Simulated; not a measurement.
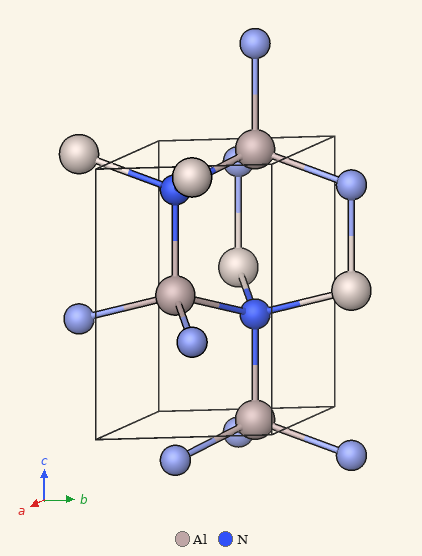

Figure: ball-and-stick view slightly off an axis. Thin lines show the conventional unit cell, with boundary atoms drawn in all their periodic places. Outside the box, the atoms bonded to those within are drawn, in fainter colours.

AlN, wurtzite, space group P6_3mc (No. 186), a = 3.107 Å, b = 3.107 Å, c = 4.779 Å, α = 90.00°, β = 90.00°, γ = 120.00°. The cell started as a structure type filled with these elements by a generator (whether the compound takes this form wasn't checked). The cell was then strained or its atoms displaced on purpose. It went into a calculation with the program.

This one geometry was computed with an electronic-structure code (DFT, plane waves, PAW) at three levels of theory: PBE, HSE06 and r2SCAN. It was relaxed with r2SCAN and then strained.

### Which level gives the highest pressure at this volume, and what does that say about its equilibrium volume?

Highest: PBE (13.2 GPa), which points to the largest equilibrium volume. Lowest, with the smallest volume: HSE06 (7.8 GPa). Levels within 0.5 GPa of each other can't be told apart.

### How does the band gap change with the level of theory?

PBE: a gap of 4.34 eV, direct; r2SCAN: a gap of 4.99 eV, direct; HSE06: a gap of 5.73 eV, direct.

### Collect the results in a table.

| level | cutoff (eV) | k-mesh of the run's cell | gap (eV) | pressure (GPa) |
| --- | --- | --- | --- | --- |
| PBE | 420 | 12×12×6 | 4.34 | 13.2 |
| HSE06 | 420 | 6×6×4 | 5.73 | 7.8 |
| r2SCAN | 500 | 12×12×6 | 4.99 | 8.5 |

Gaps are taken on the k-mesh, the band path or extra points of each run.

Wall times with 4 atoms in the input: PBE single point, 1.7 s on 2 threads; r2SCAN single point, 3.5 s on 2 threads; HSE06 single point, 21 s on one NVIDIA H100 GPU, with 2 threads. They ran on 2 threads of AMD EPYC 7R13 (Zen 3), plus one NVIDIA H100 GPU for one of the runs. This isn't a like-for-like benchmark. The hosts were shared, and the program was a development build.
